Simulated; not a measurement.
```
Al As
1.0
     0.00000   -2.75376    2.75376
    -2.75376    2.75376    0.00000
    -5.76450   -5.76450   -5.76450
Al As
3 3
Direct
  0.00000 0.00000 0.99771
  0.33333 0.66667 0.66438
  0.66667 0.33333 0.33105
  0.00000 0.00000 0.75229
  0.33333 0.66667 0.41895
  0.66667 0.33333 0.08562
```

Space group R3m; started from the zincblende prototype, which need not be the ambient phase; changed on purpose from its base cell (epitaxial 111 strain -3.0%); computed pressure about 6 GPa in this cell.

The calculation used an electronic-structure code, DFT, PBE, plane waves, PAW.

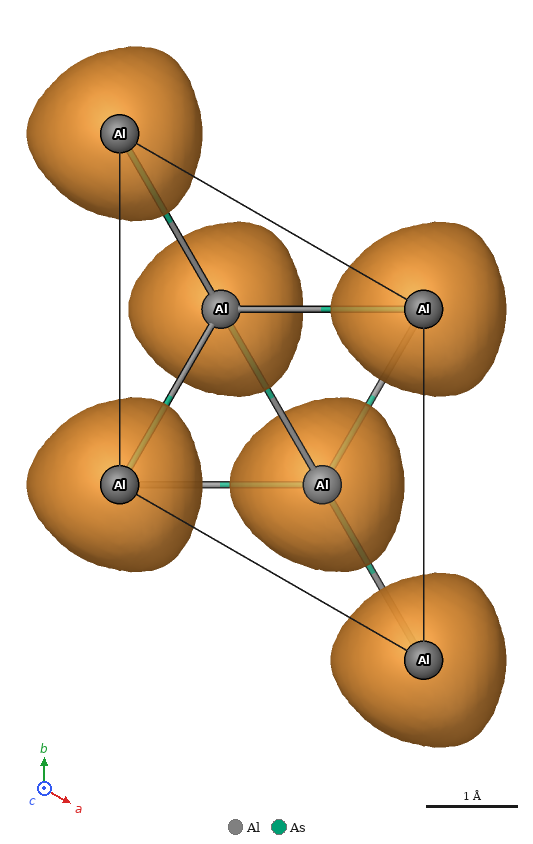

AlAs. Isosurface of the valence charge density (pseudo) at 0.6 e/Å³ (orange), seen along the c axis. Sticks mark near contacts.

Core electrons are frozen (PAW), and the valence fields are smoothed inside the atomic spheres.

Which contacts does the surface bridge?

At this value the density breaks into separate islands; it holds about 65 % of the electrons treated as valence. It bridges none of the near contacts. It is pinched off along the shortest Al–As (2.41 Å) contacts. On the grid the lowest density along these lines, outside the cores, is 0.38 e/Å³ (Al–As, 2.41 Å).

Metal or insulator at this level of theory?

It is gapped, with a Kohn–Sham gap of 1.2 eV at the computed k-points, an upper bound to the gap of this method.

The PBE single point behind this (2 atoms in its input) took 1.6 s (wall time) on 2 threads of AMD EPYC 7R13 (Zen 3), with a peak memory of 0.45 GiB. Launch command: `dft run input.yaml --threads 2 --pin off --max-ram 18432MiB --backend cpu --events-out ev --progress --plain --runs-dir out`. The host was shared with other jobs. The program was a development build.
